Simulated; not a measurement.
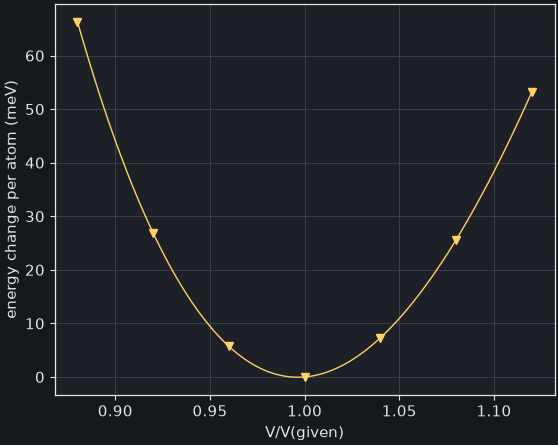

The plot gives the computed energy change per atom against V/V(given).

Computed with an electronic-structure code: plane-wave DFT, scalar-relativistic PAW made under PBE with cores redone for the functional, no dispersion; the given relaxed cell is scaled uniformly, energy at zero smearing counts from the unscaled cell, pressure at the given Fermi-Dirac smearing is positive in compression. Level: PBEsol, no spin polarisation.

> For which of these solids was it computed?
A. As, R-3m (No. 166), 20.9 Å³/atom
B. Cs, Pm-3m (No. 221), 119.3 Å³/atom
C. Sc, P6/mmm (No. 191), 23.5 Å³/atom

C, Sc: energy change per atom from 0.00 meV to 66.35 meV, V0 23.45 Å³/atom, B0 55.9 GPa. The others give: As, energy change per atom from 0.00 meV to 95.18 meV, V0 20.86 Å³/atom, B0 80.7 GPa; Cs, energy change per atom from 0.00 meV to 12.22 meV, V0 120 Å³/atom, B0 1.72 GPa.

For As, limits of the calculation: bonds stretch with the cell, so the curve is stiffer than the relaxed crystal.

Cost: 21 timed runs behind this (PBEsol equation of state) took 0.66 to 9 s of wall time each (median 2.3 s), on 2 to 4 threads (processor not recorded). The program was a development build.
